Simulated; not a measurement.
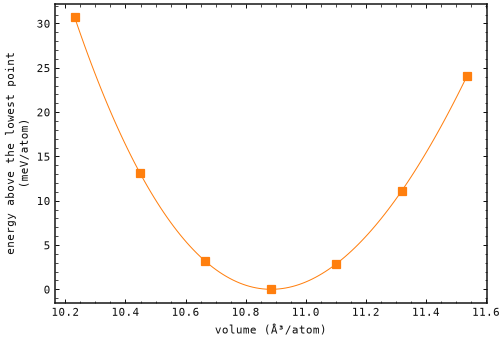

The plot gives the computed energy above the lowest point against volume.

Method: equation of state of a cubic crystal from periodic Kohn-Sham density functional theory without spin, third-order Birch-Murnaghan fit to the free energies; pressure corrected for the finite basis (development build). Level: PBE.

> For which of these solids was it computed?
A. Rh₂O₃, Pn-3m (No. 224)
B. Pt, Fm-3m (No. 225)
C. BrO₂, Fm-3m (No. 225)

A, Rh₂O₃: energy above the lowest point from 0.0 meV/atom to 30.7 meV/atom, V0 10.88 Å³/atom, B0 222 GPa. The others give: Pt, energy above the lowest point from 0.0 meV/atom to 48.7 meV/atom, V0 15.64 Å³/atom, B0 248 GPa; BrO₂, energy above the lowest point from 0.0 meV/atom to 16.9 meV/atom, V0 12.33 Å³/atom, B0 110 GPa.

For BrO₂, limits of the calculation: cubic model structure, not the ambient form.

For Pt, limits of the calculation: modest k-mesh, values are not fully converged in k.

For Rh₂O₃, limits of the calculation: cubic model structure, not the ambient form; no spin polarisation, a magnetic state may lie lower.
